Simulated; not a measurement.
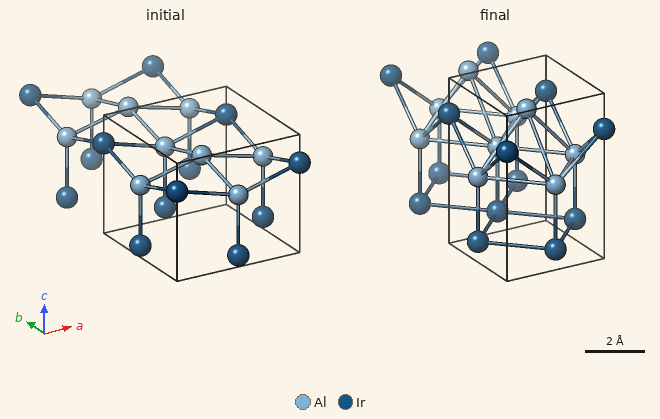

The structure of crystalline AlIr (a generated structure, set up in P4mm) (coarse preliminary run) before (left) and after (right) a relaxation, at one scale.

The picture is a ball-and-stick view of the cell of the calculation, repeated 1 × 2 × 1 with one cell outlined, seen from a free direction.

Computed with DFT PBE, scalar-relativistic, plane waves, PAW. Set-up: plane-wave cutoff 420 eV; k-point mesh 4 × 4 × 4; occupations gaussian; smearing width 0.1 eV; no spin polarisation; cell and atoms relaxed; force threshold 0.04 eV/Å; at most 70 steps.

Q: Describe what moved and what it gained.

A: After 13 accepted moves (17 points after the start) the energy has fallen by 6.719 eV per cell of the calculation. The largest force component goes from 2.9 to 0.0081 eV/Å. The pressure goes from 6.24 to 0.03 GPa. The line search rejected the trial steps at points 8, 15 of the run, counted from 0. The SCF was repeated twice at an unchanged geometry on a basis and grid sized afresh for the cell, which shifted the energy by 0.400 eV per cell of the calculation at most. The largest move relative to the cell is that of an Al atom, 0.71 Å along +c. By element the largest moves are Al 0.71 Å, Ir 0.16 Å. The drawn cell changes as follows: a = b 4.914 → 3.889 Å (−20.9 %), c 4.413 → 6.181 Å (+40.0 %); the volume changes by −12.3 %. Among the contacts that change: Al–Ir 2.154 → 3.761 Å, Al–Al 3.474 → 2.750 Å, Ir–Ir 3.474 → 2.750 Å, Al–Ir 2.914 → 2.543 Å. New near contacts form: Ir–Ir (3.47 → 2.75 Å). Near contacts open: Al–Ir (2.15 → 3.76 Å). Among the angles between lasting bonds that change: Al–Al–Al 153.1° → 85.0°, Ir–Al–Ir 149.6° → 99.1°, Al–Al–Ir 103.4° → 137.5°. The space group stays P4mm (No. 99).

Timing: the PBE cell relaxation behind this (6 atoms in its input) needed 3.4 min (wall time) on one thread of Intel Xeon at 2.5 GHz (Skylake/Cascade Lake), with a peak memory of 0.38 GiB. The command was `dft run input.yaml --threads 1 --pin off --max-ram 2560MiB --backend cpu --events-out ev --progress --plain --runs-dir out`. The host was shared with other jobs. The program was a development build.
